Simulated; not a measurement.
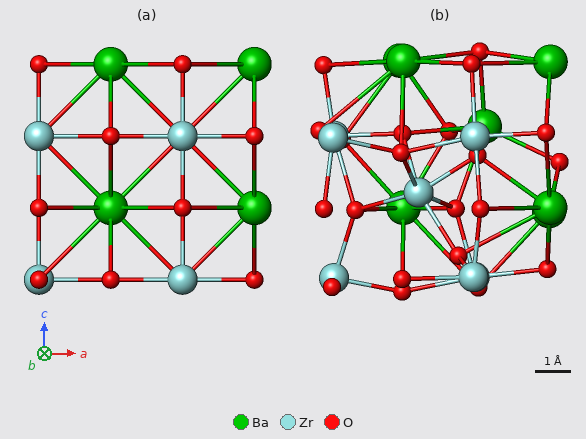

Left: perfect BaZrO3. Right: the same region with a pair of point defects, after relaxing the atoms in a supercell of 40 sites. A ball-and-stick model of the atoms within 4.6 Å of one point, seen along the b axis.

All numbers below come from DFT, PBEsol, PAW, plane waves. (plane-wave cutoff 420 eV; k-point mesh 1 × 1 × 1; mesh shifted by (0.25, 0.25, 0.25); no spin polarisation) Fermi-Dirac smearing of 0.01 eV. The axes drawn are those of the host's conventional cell.

Question: Which defect is it?

Answer: A zirconium atom is replaced by barium and a barium atom is replaced by zirconium, the two sites 3.6 Å apart.

The charge state of the cell is 0.

Question: How does the lattice respond?

Answer: In the host the Zr atom has 6 O at 2.09 Å; the Ba atom ends with 6 O at 2.42 to 2.55 Å. In the host the Ba atom has 12 O at 2.96 Å; the Zr atom ends with 6 O at 2.08 to 2.23 Å. Of the host's atoms, an oxygen atom moves furthest from its site, by 0.86 Å. The Ba atom itself moves about 0.47 Å from where it was put, the exact value depending on how a shift of the host is counted. The Zr atom itself moves about 0.76 Å from where it was put, the exact value depending on how a shift of the host is counted.

Limits of the set-up: the periodic images lie only 8.4 Å apart, so the values are limited by the cell's size.

Cost: the PBEsol relaxation behind this (40 atoms in its input) took 76 s (wall time) on 8 threads of Arm Neoverse V1. The command was `dft run in.yaml --threads 8 --pin off --max-ram 13300MiB --runs-dir r --events-out ev --progress --plain`. The machine was shared, so the time is rough. The program was a development build.
